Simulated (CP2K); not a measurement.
## PtSe2: single-point calculation

The run: single-point calculation of PtSe2 (3 atoms in the cell). Method and program: with the settings of its input (CP2K 2026.2).

The structure was built on a prototype by a generator. Some settings of this run were made unusual or wrong on purpose. The geometry comes from this level: r2scan-rvv10.

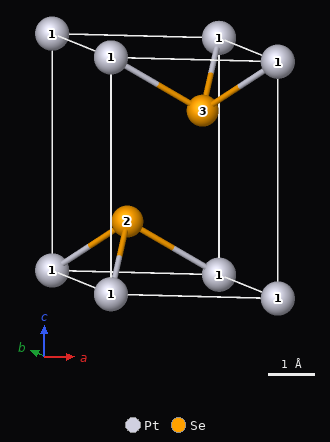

**Figure 1.** The structure as given in the input (ball-and-stick view of the cell of the calculation, seen slightly off an axis; atoms are numbered from 1 in the order of the input). An atom can appear more than once, as a periodic image. Near neighbours in the periodic cell (some may lie outside the picture): Pt has 6 Se at 2.51 Å; Se has 3 Pt at 2.51 Å.

**Outcome**

- outcome: converged
- space group (tolerance 0.01 Å): P-3m1 (164)
- electrons treated: 30
- free energy: −3771.6088 eV
- band gap: none (metallic)
- pressure: 41.68 GPa
- largest force (length of the vector): 0.397 eV/Å
- hardware: 2 threads of Arm Neoverse V2, 24 GiB of memory available, shared host
- wall time: 2.3 s (CPU time 4.1 s)
- peak memory: 0.21 GiB

Some settings of this run were drawn to be unusual or wrong. It converged; results that depend on the unusual settings are not reference values.

**Input**
```
&GLOBAL
 PROJECT run
 RUN_TYPE ENERGY_FORCE
 PRINT_LEVEL LOW
&END GLOBAL
&FORCE_EVAL
 METHOD QS
 STRESS_TENSOR ANALYTICAL
 &DFT
  BASIS_SET_FILE_NAME BASIS_MOLOPT
  POTENTIAL_FILE_NAME GTH_POTENTIALS
  &QS
   EXTRAPOLATION USE_GUESS
  &END QS
  &MGRID
   CUTOFF 350
   REL_CUTOFF 50
  &END MGRID
  &XC
   &XC_FUNCTIONAL PBE
   &END XC_FUNCTIONAL
  &END XC
  &KPOINTS
   SCHEME MONKHORST-PACK 1 1 1
   SYMMETRY F
   FULL_GRID F
  &END KPOINTS
  &SCF
   ADDED_MOS 9
   EPS_SCF 1e-6
   MAX_SCF 80
   &DIAGONALIZATION
   &END DIAGONALIZATION
   &MIXING
    METHOD BROYDEN_MIXING
    ALPHA 0.3
   &END MIXING
   &SMEAR
    METHOD FERMI_DIRAC
    ELECTRONIC_TEMPERATURE [K] 232
   &END SMEAR
   &PRINT
    &ITERATION_INFO
    &END ITERATION_INFO
   &END PRINT
  &END SCF
  &PRINT
   &BAND_STRUCTURE
    FILE_NAME bands.bs
    ADDED_MOS 6
    &KPOINT_SET
     UNITS B_VECTOR
     SPECIAL_POINT 0.00000000 0.00000000 0.00000000
     NPOINTS 0
    &END KPOINT_SET
    &KPOINT_SET
     UNITS B_VECTOR
     SPECIAL_POINT 0.50000000 0.00000000 0.00000000
     NPOINTS 0
    &END KPOINT_SET
    &KPOINT_SET
     UNITS B_VECTOR
     SPECIAL_POINT 0.33333333 0.33333333 0.00000000
     NPOINTS 0
    &END KPOINT_SET
    &KPOINT_SET
     UNITS B_VECTOR
     SPECIAL_POINT 0.00000000 0.00000000 0.50000000
     NPOINTS 0
    &END KPOINT_SET
    &KPOINT_SET
     UNITS B_VECTOR
     SPECIAL_POINT 0.50000000 0.00000000 0.50000000
     NPOINTS 0
    &END KPOINT_SET
    &KPOINT_SET
     UNITS B_VECTOR
     SPECIAL_POINT 0.33333333 0.33333333 0.50000000
     NPOINTS 0
    &END KPOINT_SET
    &KPOINT_SET
     UNITS B_VECTOR
     SPECIAL_POINT 0.30000000 0.30000000 0.00000000
     NPOINTS 0
    &END KPOINT_SET
    &KPOINT_SET
     UNITS B_VECTOR
     SPECIAL_POINT 0.00000000 0.25000000 0.33333333
     NPOINTS 0
    &END KPOINT_SET
   &END BAND_STRUCTURE
  &END PRINT
 &END DFT
 &SUBSYS
  &CELL
   A 3.72865037 0.00000000 0.00000000
   B -1.86432518 3.22910594 0.00000000
   C -0.00000000 0.00000000 5.27715660
  &END CELL
  &COORD
   SCALED
   Pt -0.00000000 -0.00000000 0.00000000
   Se 0.33333333 0.66666667 0.24621890
   Se 0.66666667 0.33333333 0.75378110
  &END COORD
  &KIND Pt
   BASIS_SET SZV-MOLOPT-SR-GTH
   POTENTIAL GTH-PBE
  &END KIND
  &KIND Se
   BASIS_SET SZV-MOLOPT-SR-GTH
   POTENTIAL GTH-PBE
  &END KIND
 &END SUBSYS
 &PRINT
  &STRESS_TENSOR
  &END STRESS_TENSOR
  &FORCES
  &END FORCES
 &END PRINT
&END FORCE_EVAL
```

Launched with:
```bash
cp2k.psmp -i run.inp
```

**Log**
```
465qge

 CP2K| version string:                                       CP2K version 2026.2
 CP2K|            -lib tblite libvori libbqb
 CP2K| Input file name                                                   run.inp

 GLOBAL| Force Environment number                                              1
 GLOBAL| Cholesky decomposition library                                ScaLAPACK
 GLOBAL| Direct generalized diagonalization requested                          F
 GLOBAL| Matrix multiplication library                                 ScaLAPACK

 GENERATE|  Preliminary Number of Bonds generated:                             0
 GENERATE|  Achieved consistency in connectivity generation.

 *******************************************************************************
 *******************************************************************************
 **                                                                           **
 **     #####                         ##              ##                      **
 **    ##   ##            ##          ##              ##                      **
 **   ##     ##                       ##            ######                    **
 **   ##     ##  ##   ##  ##   #####  ##  ##   ####   ##    #####    #####    **
 **   ##     ##  ##   ##  ##  ##      ## ##   ##      ##   ##   ##  ##   ##   **
 **   ##  ## ##  ##   ##  ##  ##      ####     ###    ##   ######   ######    **
 **    ##  ###   ##   ##  ##  ##      ## ##      ##   ##   ##       ##        **
 **     #######   #####   ##   #####  ##  ##  ####    ##    #####   ##        **
 **           ##                                                    ##        **
 **                                                                           **
 **                                                ... make the atoms dance   **
 **                                                                           **
 **                      J. Chem. Phys. 152, 194103 (2020)                    **
 **                                                                           **
 *******************************************************************************

 *** available. The full set of unoccupied MOs will be used. Use           ***
 *** 'ADDED_MOS -1' to always use all available MOs and to get rid of this ***
 *** warning.                                                              ***

 TOTAL NUMBERS AND MAXIMUM NUMBERS

  Total number of            - Atomic kinds:                                   2
                             - Atoms:                                          3
                             - Shell sets:                                     3
                             - Shells:                                         8
                             - Primitive Cartesian functions:                 14
                             - Cartesian basis functions:                     19
                             - Spherical basis functions:                     18

  Maximum angular momentum of- Orbital basis functions:                        2
                             - Local part of the GTH pseudopotential:          2
                             - Non-local part of the GTH pseudopotential:      5

 SCF PARAMETERS         Density guess:                                    ATOMIC
                        --------------------------------------------------------
                        max_scf:                                              80
                        max_scf_history:                                       0
                        max_diis:                                              4
                        --------------------------------------------------------
                        eps_scf:                                        1.00E-06
                        eps_scf_history:                                0.00E+00
                        eps_diis:                                       1.00E-01
                        eps_eigval:                                     1.00E-05
                        --------------------------------------------------------
                        level_shift [a.u.]:                             0.000000
                        added MOs                                         3    0
                        --------------------------------------------------------
                        Mixing method:                            BROYDEN_MIXING
                                                charge density mixing in g-space
                        --------------------------------------------------------
                        Smear method:                                FERMI_DIRAC
                        Electronic temperature [K]:                        232.0
                        Electronic temperature [a.u.]:                  7.35E-04
                        Accuracy threshold:                             1.00E-10
                        --------------------------------------------------------
                        No outer SCF

 Extrapolation method: initial_guess

 Number of electrons:                                                         30
 Number of occupied orbitals:                                                 15
 Number of molecular orbitals:                                                18

 Number of orbital functions:                                                 18
 Number of independent orbital functions:                                     18

 SCF WAVEFUNCTION OPTIMIZATION

  ------------------------------------------------------------------------------
     1 NoMix/Diag. 0.30E+00    0.1     3.19120003      -139.3097097103 -1.39E+02
     2 Broy./Diag. 0.30E+00    0.1     0.27166330      -139.7167277283 -4.07E-01
     3 Broy./Diag. 0.30E+00    0.1     0.07743448      -138.5870537621  1.13E+00
     4 Broy./Diag. 0.30E+00    0.1     0.02558718      -138.5627668948  2.43E-02
     5 Broy./Diag. 0.30E+00    0.1     0.01371174      -138.5282045501  3.46E-02
     6 Broy./Diag. 0.30E+00    0.1     0.00284381      -138.6140845570 -8.59E-02
     7 Broy./Diag. 0.30E+00    0.1     0.00285307      -138.6215068812 -7.42E-03
     8 Broy./Diag. 0.30E+00    0.1     0.00017526      -138.6057374166  1.58E-02
     9 Broy./Diag. 0.30E+00    0.1     0.00010733      -138.6045185768  1.22E-03
    10 Broy./Diag. 0.30E+00    0.1     0.00003879      -138.6041614695  3.57E-04
    11 Broy./Diag. 0.30E+00    0.1     0.00004277      -138.6041464728  1.50E-05
    12 Broy./Diag. 0.30E+00    0.1     0.00001714      -138.6041167299  2.97E-05
    13 Broy./Diag. 0.30E+00    0.1     0.00000082      -138.6040744260  4.23E-05

  *** SCF run converged in    13 steps ***

  Electronic density on regular grids:        -29.9999999932        0.0000000068
  Core density on regular grids:               29.9999999967       -0.0000000033
  Total charge density on r-space grids:        0.0000000035
  Total charge density g-space grids:           0.0000000035

  Overlap energy of the core charge distribution:               0.00000000391641
  Self energy of the core charge distribution:               -222.62257214343231
  Core Hamiltonian energy:                                     51.57236489235191
  Hartree energy:                                              48.65494992371445
  Exchange-correlation energy:                                -16.20881709697855
  Electronic entropic energy:                                  -0.00000000556823
  Fermi energy:                                                 0.36611119546274

  Total energy:                                              -138.60407442599811
  Total energy (extrapolated to T->0):                       -138.60407442321400

 KPOINTS| Band Structure Calculation
 KPOINTS| Number of k-point sets                                               8
 KPOINTS| Number of added MOs/bands                                            6
 KPOINTS| Number of k-points in set    1                                       1
 KPOINTS| In units of b-vector [2pi/Bohr]
 KPOINTS| Special point     1 not specifi     0.000000     0.000000     0.000000
 KPOINTS| Time for k-point line                                            0.001
 KPOINTS| Number of k-points in set    2                                       1
 KPOINTS| In units of b-vector [2pi/Bohr]
 KPOINTS| Special point     1 not specifi     0.500000     0.000000     0.000000
 KPOINTS| Time for k-point line                                            0.001
 KPOINTS| Number of k-points in set    3                                       1
 KPOINTS| In units of b-vector [2pi/Bohr]
 KPOINTS| Special point     1 not specifi     0.333333     0.333333     0.000000
 KPOINTS| Time for k-point line                                            0.001
 KPOINTS| Number of k-points in set    4                                       1
 KPOINTS| In units of b-vector [2pi/Bohr]
 KPOINTS| Special point     1 not specifi     0.000000     0.000000     0.500000
 KPOINTS| Time for k-point line                                            0.001
 KPOINTS| Number of k-points in set    5                                       1
 KPOINTS| In units of b-vector [2pi/Bohr]
 KPOINTS| Special point     1 not specifi     0.500000     0.000000     0.500000
 KPOINTS| Time for k-point line                                            0.001
 KPOINTS| Number of k-points in set    6                                       1
 KPOINTS| In units of b-vector [2pi/Bohr]
 KPOINTS| Special point     1 not specifi     0.333333     0.333333     0.500000
 KPOINTS| Time for k-point line                                            0.001
 KPOINTS| Number of k-points in set    7                                       1
 KPOINTS| In units of b-vector [2pi/Bohr]
 KPOINTS| Special point     1 not specifi     0.300000     0.300000     0.000000
 KPOINTS| Time for k-point line                                            0.001
 KPOINTS| Number of k-points in set    8                                       1
 KPOINTS| In units of b-vector [2pi/Bohr]
 KPOINTS| Special point     1 not specifi     0.000000     0.250000     0.333333
 KPOINTS| Time for k-point line                                            0.001

 ENERGY| Total FORCE_EVAL ( QS ) energy [hartree]           -138.604069255442994

 FORCES| Atomic forces [hartree/bohr]
 FORCES|   Atom     x               y               z               |f|
 FORCES|      1 -3.20930373E-14  2.83502107E-07  1.43719642E-07   3.17850248E-07
 FORCES|      2  9.15365125E-09 -7.67227722E-07  7.71449679E-03   7.71449683E-03
 FORCES|      3 -9.15363313E-09  4.83730214E-07 -7.71464050E-03   7.71464052E-03
 FORCES| Sum    -1.39749619E-14  4.59959201E-12  4.56841683E-12
 FORCES| Total atomic force                                       6.48281376E-12

 STRESS| Analytical stress tensor [bar]
 STRESS|                        x                   y                   z
 STRESS|      x        3.28809920663E+05   3.35420752433E-01   1.49996020097E-02
 STRESS|      y        3.35420752433E-01   3.28807120184E+05  -1.21390910913E+00
 STRESS|      z        1.49996020097E-02  -1.21390910913E+00   5.92909477463E+05
 STRESS| 1/3 Trace                                             4.16842172770E+05
 STRESS| Determinant                                           6.41024337105E+16

 STRESS| Eigenvectors and eigenvalues of the analytical stress tensor [bar]
 STRESS|                        1                   2                   3
 STRESS| Eigenvalues   3.28807080565E+05   3.28809960277E+05   5.92909477469E+05
 STRESS|      x          -0.117286927027      0.993098070056      0.000000056789
 STRESS|      y           0.993098070045      0.117286927026     -0.000004596358
 STRESS|      z           0.000004571295      0.000000482695      0.999999999989
```
